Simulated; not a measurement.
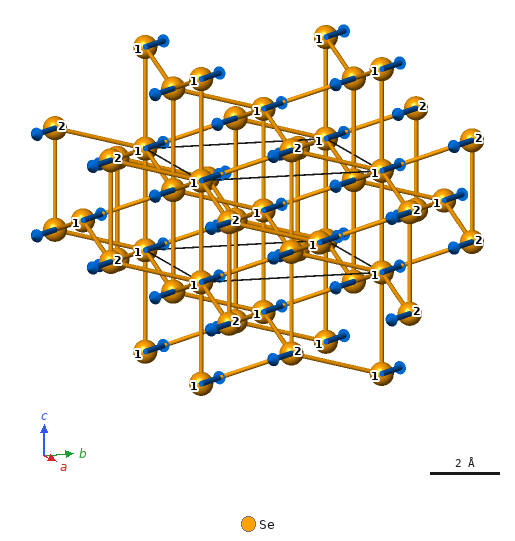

A relaxation of solid Se (a generated structure, set up in I4_1/amd). The starting structure is drawn; blue arrows show the displacements (the part carried along by the change of the cell is left out), 3 times their true length.

A ball-and-stick model of the conventional cell (2 times the calculation's cell), seen slightly off an axis. Lengths and directions refer to the drawn axes.

Phase: beta-Sn type.

Computed with DFT, r2SCAN, plane waves (500 eV) with PAW, scalar-relativistic. (plane-wave cutoff 500 eV; k-point mesh 12 × 12 × 8; occupations fermi dirac; smearing width 0.1 eV; no spin polarisation; cell and atoms relaxed; force threshold 0.01 eV/Å; at most 60 steps)

**What happened in the run?**

The largest moves relative to the cell, 0.49 Å, are those of Se1 and Se2. Se2 goes along [1 −1 0]. The volume changes by +14.7 %, with a = b 5.515 → 6.285 Å (+14.0 %), c 3.011 → 2.829 Å (−6.1 %), α 90.0° → 103.3°, β 90.0° → 103.3°, γ 90.0° → 80.4°. Near-neighbour distances that change, for instance: Se1–Se2 2.859 → 4.044 Å, Se1–Se2 (another image) 2.859 → 2.516 Å, Se1–Se1 3.011 → 2.829 Å. Bond angles that change, for instance: Se2–Se1–Se2 94.0° → 130.9°. The space group (tolerance 0.01 Å) goes from I4_1/amd (No. 141) to C2/c (No. 15). Over 17 accepted moves (21 points after the start) the energy falls by 0.615 eV per cell of the calculation. Largest force component: 0.0038 eV/Å at the start, 0.0016 eV/Å at the end. Pressure: −1.84 GPa at the start and 0.00 GPa at the end. The line search rejected the trial steps at points 4, 16 of the run, counted from 0. The SCF was repeated twice at an unchanged geometry on a basis and grid sized afresh for the cell, which shifted the energy by 3.1 meV per cell of the calculation at most. Cost: 15 min on 1 thread of Intel(R) Xeon(R) Platinum 8259CL CPU @ 2.50GHz (Skylake/Cascade Lake) (shared host), peak memory 0.98 GiB.
